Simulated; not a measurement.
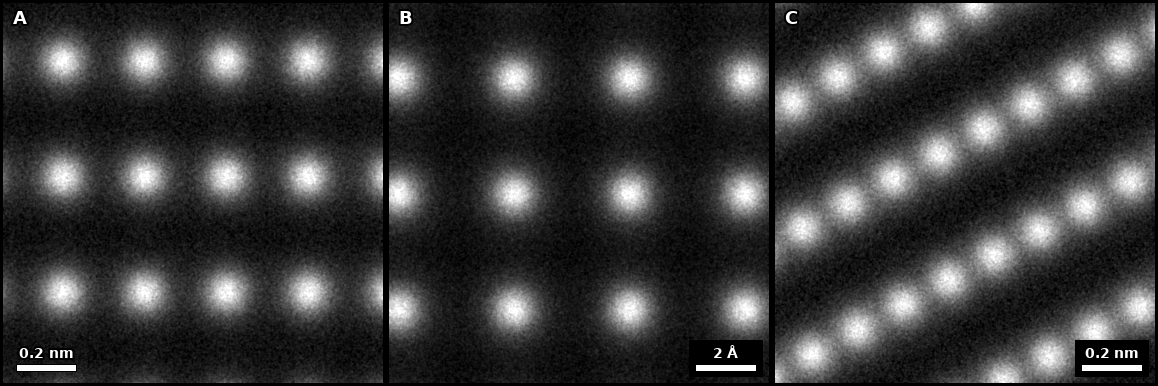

Three views of Ba (Pm-3m, No. 221) along different zone axes. Simulated as the projected potential of neutral atoms (B = 0.3 Å²) blurred by a 0.80 Å probe, the thin-sample limit of integrated differential phase contrast. The display is stretched by a gamma of 0.8; percentages refer to the linear signal. Shot noise was added. Model: a calculation's starting geometry; the starting structure was generated, so it need not be a known form of this composition.

```xyz
1
Lattice="3.9541 0.0000 0.0000 0.0000 3.9541 0.0000 0.0000 0.0000 3.9541" Properties=species:S:1:pos:R:3 pbc="T T T"
Ba    0.0000    0.0000    0.0000
```

**Match the panels to the zone axes [001], [110] and [210].**

A is [110]: projected cell 2.80 × 3.95 Å, 90°, plane group p2mm. B is [001]: projected cell 3.95 × 3.95 Å, 90°, plane group p4mm. C is [210]: projected cell 1.77 × 3.95 Å, 90°, plane group p2mm.

Time and hardware: the calculation behind this took 2.7 s of wall time on one thread of Intel Xeon Platinum 8259CL (Skylake/Cascade Lake). The host was shared with other jobs. The program was a development build.
